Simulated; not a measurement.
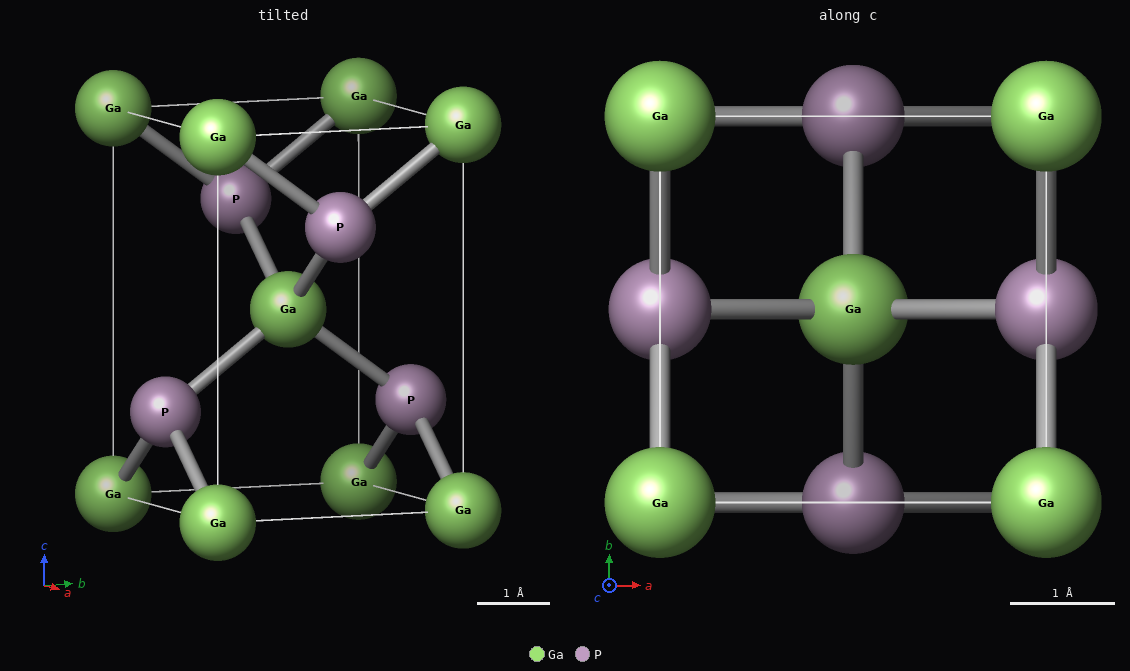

A ball-and-stick picture of a crystal structure, seen slightly off an axis and along the c axis. One conventional unit cell is framed, with atoms on its boundary repeated.

GaP, space group I-4m2 (No. 119), a = 3.744 Å, b = 3.744 Å, c = 5.451 Å, α = 90.00°, β = 90.00°, γ = 90.00°. Its origin is a structure type filled with these elements by a generator (whether the compound takes this form wasn't checked). The cell was then strained or its atoms displaced on purpose. A calculation with the program used it as input.

This one geometry was computed with an electronic-structure code (DFT, plane waves, PAW) at three levels of theory: r2SCAN, PBE and HSE06. It was relaxed with r2SCAN and then strained.

> Which level gives the highest pressure at this volume, and what does that say about its equilibrium volume?

Highest: PBE (8.3 GPa), which points to the largest equilibrium volume. Lowest, with the smallest volume: r2SCAN (5.8 GPa). Levels within 0.5 GPa of each other can't be told apart.

> How does the band gap change with the level of theory?

PBE: a gap of 1.40 eV, indirect; r2SCAN: a gap of 1.64 eV, indirect; HSE06: a gap of 2.03 eV, indirect.

> Collect the results in a table.

| level | cutoff (eV) | k-mesh of the run's cell | gap (eV) | pressure (GPa) |
| --- | --- | --- | --- | --- |
| r2SCAN | 500 | 8×8×8 | 1.64 | 5.8 |
| PBE | 420 | 8×8×8 | 1.40 | 8.3 |
| HSE06 | 420 | 6×6×6 | 2.03 | 6.7 |

Gaps are taken on the k-mesh, the band path or extra points of each run.

Wall times with 2 atoms in the input: PBE single point, 1.4 s; r2SCAN single point, 2.7 s; HSE06 single point, 26 s. They ran on 4 threads (processor not recorded). This isn't a like-for-like benchmark. The program was a development build.
